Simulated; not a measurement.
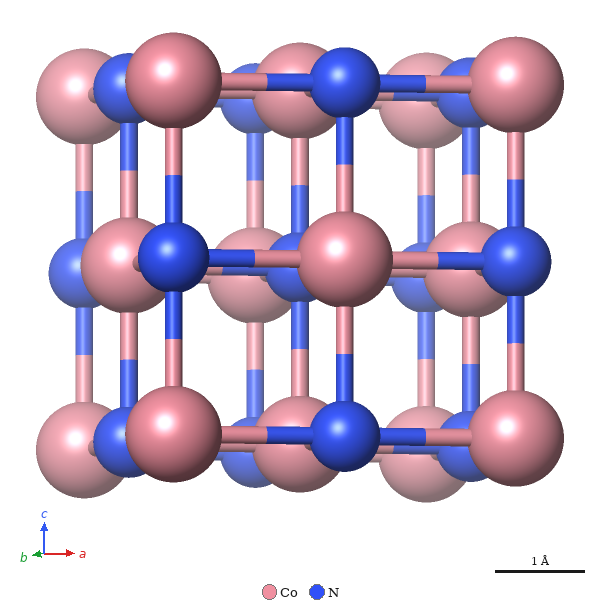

Reference structure: a crystal of CoN (a generated structure, set up in Fm-3m). A ball-and-stick model of the conventional cell (4 times the calculation's cell), seen from a free direction. Lengths and directions refer to the drawn axes.

Level of theory: DFT, PBE, PAW with the program's default frozen-core files, scalar-relativistic. (plane-wave cutoff 420 eV; k-point mesh 14 × 14 × 14; occupations fermi dirac; smearing width 0.08 eV; collinear spin)

The variant: The cell is strained by 0.0 % along c and −4.0 % across it (volume −7.8 %), the atoms keeping their fractional coordinates. No relaxation follows.

Question: Predict the response.

Answer: Energy change: +61.4 meV per atom. The pressure goes from 0.0 to 30.8 GPa. The principal stresses (compression positive) are 21.1 GPa along c and 35.6 GPa across it. All forces vanish by symmetry. Among the bonded contacts that change: Co–N 2.001 → 1.921 to 2.001 Å. The space group (tolerance 0.01 Å) goes from Fm-3m (No. 225) to I4/mmm (No. 139).

The changed structure in the same view:

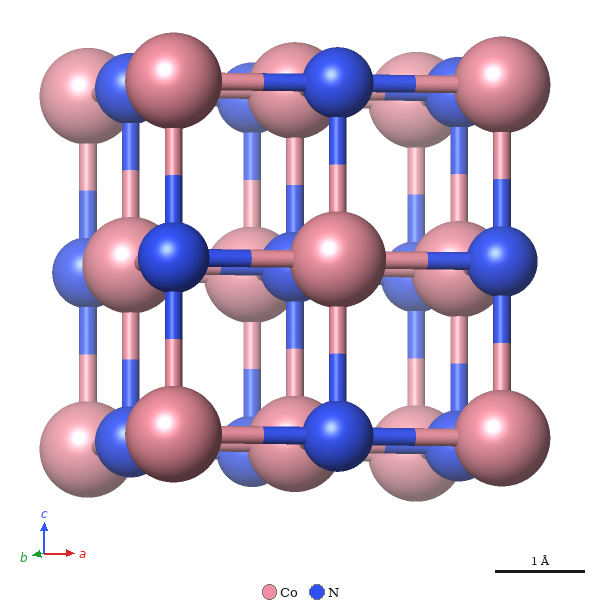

Of two timed runs behind this (inputs of 2 atoms), the shorter took 14 s of wall time and the longer 47 s, on one thread (processor not recorded). Launch command: `dft run input.yaml --threads 1 --pin off --max-ram 3072MiB --backend cpu --events-out ev --progress --plain --runs-dir out`. The program was a development build.
